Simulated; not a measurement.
System: wurtzite BP, space group P6_3mc (No. 186), 4 atoms in the cell, relaxed with r2SCAN; a = 3.191 Å, c = 5.295 Å (hexagonal axes). Starting point: PBE, built-in PAW set, no spin polarisation, no spin-orbit coupling, 6×6×4 k mesh, 420 eV cutoff, fixed occupations. Many-body step: G0W0 with empty bands 139, screening cutoff 120 eV and frequency treatment contour deformation.

In PBE the smallest gap over these k points is 1.04 eV, with direct gaps of 2.74 eV at Γ, 3.26 eV at M and 5.84 eV at K.

> What does G0W0 give?

Over the k points that were corrected, the smallest gap goes from 1.04 eV in PBE (Γ to K) to 1.57 eV in G0W0 (Γ to K), a change of +0.53 eV (+52 %). Counted from the valence top, the lowest empty level moves by +0.81 eV at Γ, +0.60 eV at M and +0.53 eV at K; over the 15 points that were corrected the shifts run from +0.53 to +0.82 eV: a spread of 0.29 eV on a mean of 0.68 eV, so one scissor shift doesn't describe this level. Only two empty levels a point were corrected, so a higher one could drop under them. The top filled level also moves against the valence top, by −0.24 eV at K. Down to 5.0 eV under the top, the filled levels drop by about 0.05 eV more for each eV of depth, so the valence band is stretched by about 5 %.

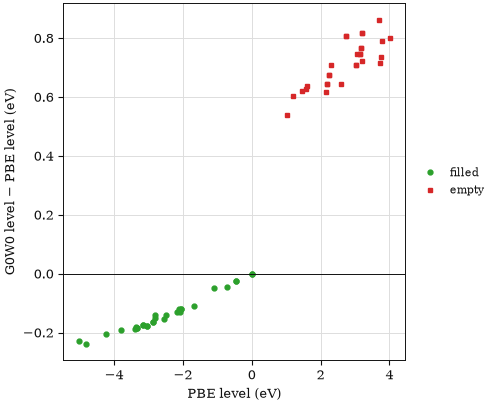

Change of each level from PBE to G0W0 against its PBE energy, both sets counted from their own valence top.

| k point | PBE direct gap (eV) | G0W0 direct gap (eV) |
| --- | --- | --- |
| Γ | 2.74 | 3.55 |
| M | 3.26 | 3.99 |
| K | 5.84 | 6.62 |

The k mesh is thin for GW. The usual form of BP is zincblende. Bands, cutoffs and mesh are finite, so these values aren't at the basis limit.

Cost: the run behind this (4 atoms in its input) needed 35 s on 2 threads (processor not recorded). The command was `dft run input.yaml --threads 2 --pin off --max-ram 2211MiB --backend cpu --events-out ev --progress --plain --runs-dir out`. The program was a development build.
